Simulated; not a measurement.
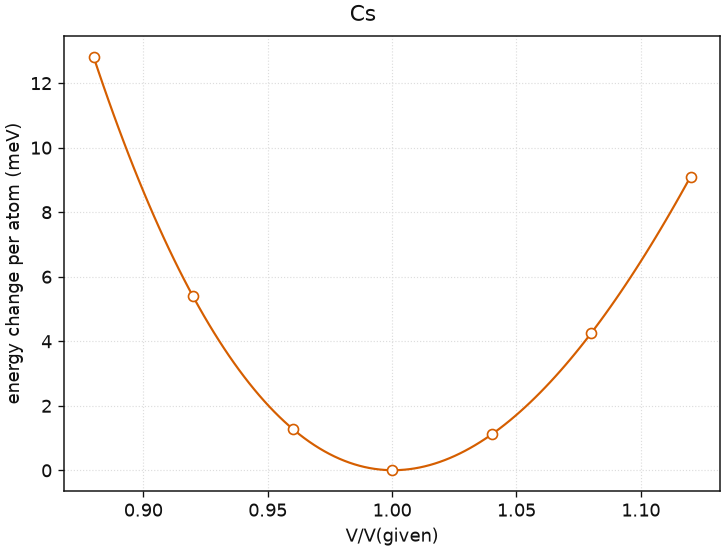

The picture above shows the energy change per atom against V/V(given) for Cs, space group Fm-3m (No. 225).

Starting cell:
```cif
data_structure
_symmetry_space_group_name_H-M 'P 1'
_symmetry_Int_Tables_number 1
_cell_length_a 5.1427
_cell_length_b 5.1427
_cell_length_c 5.1427
_cell_angle_alpha 60.000
_cell_angle_beta 60.000
_cell_angle_gamma 60.000
_cell_volume 96.17
loop_
_atom_site_label
_atom_site_type_symbol
_atom_site_fract_x
_atom_site_fract_y
_atom_site_fract_z
_atom_site_occupancy
Cs1 Cs 0.00000 0.00000 0.00000 1
```

Computed with an electronic-structure code: plane-wave DFT, scalar-relativistic PAW made under PBE with cores redone for the functional, no dispersion; the given relaxed cell is scaled uniformly, energy at zero smearing counts from the unscaled cell, pressure at the given Fermi-Dirac smearing is positive in compression. Level: LDA, no spin polarisation.

- wave cutoff: 420 eV
- smearing width: 0.1 eV
- k mesh: 9×9×9

V(given) is 96.17 Å³/atom.

This calculation gives: equilibrium volume 96.21 Å³/atom and bulk modulus 2.48 GPa.

Now the level changes from LDA to revPBE, each curve being scaled from that level's own relaxed cell. The second calculation uses k mesh 8×8×8. How do these quantities change?

The equilibrium volume rises from 96.21 to 129.99 Å³/atom (+35 %) and the bulk modulus falls from 2.48 to 1.67 GPa (−33 %). As usual, the local density approximation binds more tightly than this gradient-corrected functional.

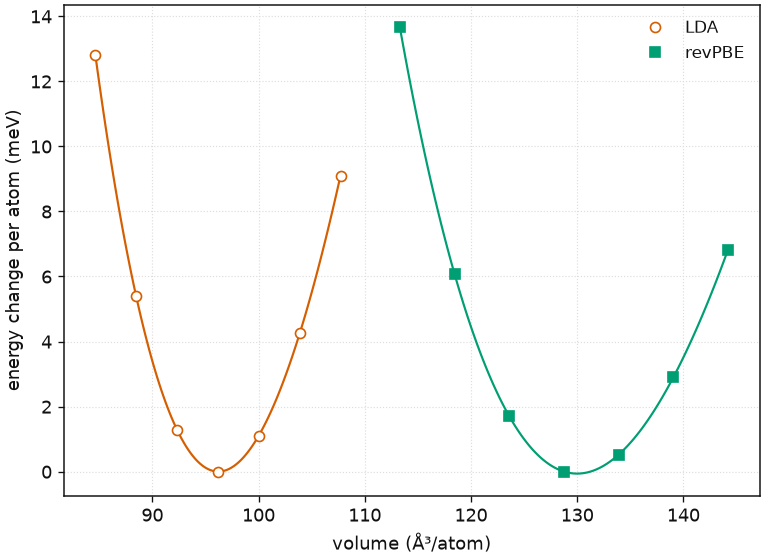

The two results together.

V0 and the bulk modulus come from third-order Birch–Murnaghan fits.

Time and hardware: 14 timed runs behind this took 1.1 to 2.4 s of wall time each (median 1.6 s), on 2 threads of Arm Neoverse N1 (where recorded). Some hosts were shared, so the times are rough. The program was a development build.
